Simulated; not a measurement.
**Band-structure calculation of ZrO$_{2}$ (part 2 of 2)**

ZrO$_{2}$ (I4/mmm, 3 atoms in the cell); DFT, HSE06, plane waves, PAW, no spin polarisation; cutoff 420 eV, 6×6×6 k-mesh, fixed occupations. The structure was built on a prototype by a generator. The geometry comes from this level: r2SCAN (a point of a series of strains). It belongs to a series of runs on one base structure; here: uniaxial_x strain +5.0%.

Geometry of the input (Å; fractional positions):
```
0.0000  2.5447  2.5447
2.6719  0.0000  2.5447
2.6719  2.5447  0.0000
Zr 0.0000  0.0000  0.0000
O  0.2500  0.2500  0.2500
O  0.7500  0.7500  0.7500
```

Output, continued:
```
--- Per-component energies (eV) ---
  E_band       = -126.158518
  E_kinetic    = 684.573021
  E_local      = -1172.369484  (includes V_loc(G=0)·N_el)
  E_nonlocal   = 167.196014
  E_hartree    = 385.846124
  E_xc         = -249.354846
  E_vxc        = -303.437273  (∫ρ·V_xc dr)
  E_exx        = -70.534055  (= α·E_x^exact, valence–valence)
  E_paw        = -3261.345621  (= ΣΔE_a)
  E_vpaw       = -132.751427  (= ΣTr[D̂ρ^β])
  E_aug_tail   = 0.004920  (compensation charges beyond the density's cutoff)
  E_ewald      = -1809.411815
  E_core_change = -0.447419  (= ΣΔE_core)
  E_smearing   = -0.000000  (= −TS)
  E_closure    = 0.000000  (closes the sum)
  Σ components = -5325.843161   (vs F -5325.843161, Δ=0.00e0)
--- Forces (eV/Å), atoms counted from 1 ---
  atom   1  Zr     0.00000000    -0.00000000    -0.00000000
  atom   2  O     -0.00000000     0.00000000     0.00000000
  atom   3  O     -0.00000000    -0.00000000    -0.00000000
  max |Σ_I F_I| component: 3.47e-18 eV/Å
--- Stress (GPa, compression-positive) ---
      -28.390470       0.000000       0.000000
        0.000000      -6.689513       0.000000
        0.000000      -0.000000      -6.689513
  P = ⅓ Tr σ = -13.9232 GPa (-139.232 kbar)
--- Band table (eV; the first three rows and the last of 30) ---
  k-point 0: bands = ["-40.8098", "-17.2028", "-17.2028", "-17.1774", "-9.2630", "-6.7095", "5.0359", "5.0359", "5.1038", "9.4526", "10.0472", "10.0472", "14.9280", "15.4313", "18.1853", "21.0466"]
  k-point 1: bands = ["-40.7997", "-17.3744", "-17.2174", "-17.2049", "-8.9068", "-6.9516", "5.3162", "5.3259", "5.7640", "9.0009", "9.4788", "9.6033", "15.4043", "15.7671", "18.8114", "20.3600"]
  k-point 2: bands = ["-40.7795", "-17.6991", "-17.2464", "-17.2456", "-8.3543", "-7.2077", "5.8108", "5.9262", "7.1251", "8.1634", "8.7873", "8.9216", "15.9160", "15.9211", "17.9270", "20.2241"]
  k-point 29: bands = ["-40.7536", "-17.7826", "-17.5360", "-17.3348", "-7.7499", "-7.3444", "4.8460", "6.1137", "7.4766", "8.0811", "9.3167", "10.4763", "15.8263", "16.7478", "17.8554", "18.5841"]
```

File bands.tsv:
```
# k_distance	band_0	band_1	band_2	band_3	band_4	band_5	band_6	band_7	band_8	band_9	band_10	band_11	band_12	band_13	band_14	band_15
# fermi_ev = 10.594562
# lock_threshold_ev = 1e-6
# [0, 0, 0] at k_distance = 0.000000
# [0.5, 0, 0.5] at k_distance = 1.234556
# [0.625, 0.25, 0.625] at k_distance = 1.660772
# [0.375, 0.375, 0.75] at k_distance = 2.392977
# [0.5, 0.5, 0.5] at k_distance = 3.143105
# [0.5, 0.25, 0.75] at k_distance = 4.016069
# levels_relative_to = fermi_ev
# free_energy_ev = -5325.843161
# largest_residual_norms_ev = 1.276e-4 2.951e-4 3.204e-4 2.986e-4 3.825e-4 3.565e-4 1.284e-3 2.049e-3 2.006e-3 1.582e-3 1.563e-3 1.564e-3 9.830e-4 7.736e-4 1.681e-3 2.092e-3
0.000000	-51.404312	-27.797402	-27.797402	-27.771983	-19.857522	-17.304047	-5.558682	-5.558682	-5.490751	-1.141979	-0.547408	-0.547408	4.333430	4.836784	7.590741	10.451996
1.234556	-51.348166	-28.493578	-27.999354	-27.928046	-18.556076	-17.744308	-6.294188	-3.719217	-3.397710	-2.186110	-1.358812	0.000000	4.872752	6.149112	7.036608	8.260788
1.660772	-51.350245	-28.356862	-28.130005	-27.926638	-18.397433	-17.898082	-5.696226	-4.025032	-3.429939	-2.556707	-1.383151	-0.334063	5.102736	6.096907	7.369934	7.690045
2.392977	-51.350245	-28.356862	-28.130005	-27.926638	-18.397433	-17.898082	-5.696226	-4.025032	-3.429939	-2.556707	-1.383151	-0.334063	5.102736	6.096907	7.369934	7.690045
3.143105	-51.363926	-28.443214	-27.860132	-27.855442	-18.867633	-17.701221	-4.571194	-4.339353	-2.846193	-2.830831	-1.958845	-1.932651	5.145000	5.344912	7.062683	9.585987
4.016069	-51.348187	-28.256315	-28.256315	-27.929865	-18.138881	-18.138881	-5.201891	-5.095626	-2.823725	-2.823725	-1.247248	-0.161042	5.355949	6.146391	7.563857	7.563857
```

File rho_z.tsv:
```
# z_ang	rho[e/angstrom^3]
# format = dft-planar-average/11
# lattice	0.000000000	2.544713587	2.544713587
# lattice	2.671949267	0.000000000	2.544713587
# lattice	2.671949267	2.544713587	0.000000000
# sites	3
# site	40	0.000000000	0.000000000	0.000000000
# site	8	1.335974633	1.272356794	1.272356794
# site	8	4.007923900	3.817070381	3.817070381
0.000000	8.971211e-1
0.147593	9.054934e-1
0.295187	9.251396e-1
0.442780	9.407451e-1
0.590374	9.343023e-1
0.737967	8.959256e-1
0.885560	8.265541e-1
1.033154	7.318857e-1
1.180747	6.180539e-1
1.328340	4.952252e-1
1.475934	3.826833e-1
1.623527	3.020167e-1
1.771121	2.627387e-1
1.918714	2.627387e-1
2.066307	3.020167e-1
2.213901	3.826833e-1
2.361494	4.952252e-1
2.509088	6.180539e-1
2.656681	7.318857e-1
2.804274	8.265541e-1
2.951868	8.959256e-1
3.099461	9.343023e-1
3.247055	9.407451e-1
3.394648	9.251396e-1
3.542241	9.054934e-1
```

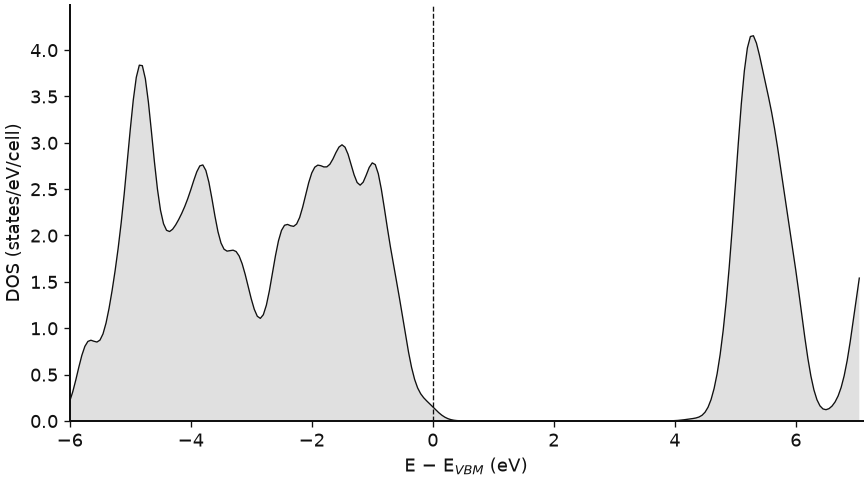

**Figure 1.** Density of states (the curve is built from the levels of the k mesh with Gaussians 0.4 eV wide, which also blur the band edges), with energies from the valence-band top. There is a gap of 4.33 eV on the k-point mesh. Small ripples come from the finite k-point mesh.

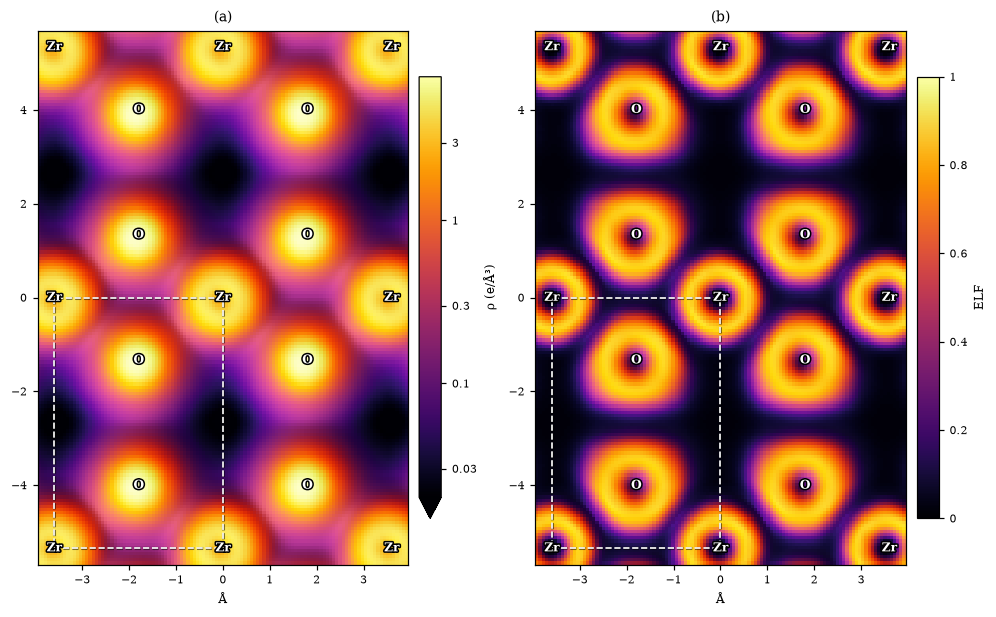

**Figure 2.** (a) valence charge density (pseudo); (b) electron localisation function on the (100) plane of the conventional cell. The section cuts through Zr and O sites. Zr–O (2.24 Å): the density is about 0.48 e/Å³ at the midpoint; the ELF peaks at about 0.85 in the valence shell of O, 0.6 Å from its nucleus, and drops to about 0.15 between the two atoms. Away from the nuclei the density in this plane falls to 0.02 e/Å³ at its lowest. The strong features right at Zr lie inside the PAW spheres (semicore, d or f shells) and say nothing about bonding. The plotted fields are those of the smooth pseudo-waves, so they aren't physical inside the PAW spheres.

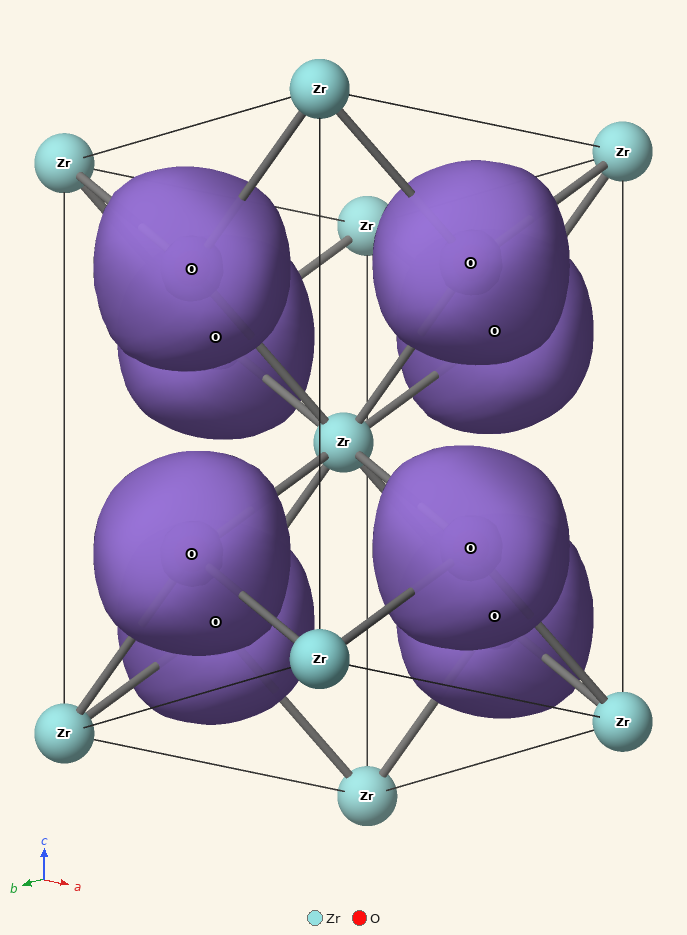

**Figure 3.** Isosurface of the electron localisation function at 0.6 (purple), seen at an oblique angle. Only the valence region is drawn (cores and ρ < 0.01 e/Å³ removed). Sticks mark near contacts. The outline is the cell set on symmetry axes. Along the contacts the grid gives the following. Zr–O (2.24 Å): the ELF peaks at about 0.85 in the valence shell of O, 0.6 Å from its nucleus, and drops to about 0.15 between the two atoms.

The HSE06 single point behind this (3 atoms in its input) took 2.1 min (wall time) on 2 threads (processor not recorded). Launch command: `dft run input.yaml --threads 2 --pin off --max-ram 2211MiB --backend cpu --events-out ev --progress --plain --runs-dir out`. The program was a development build.
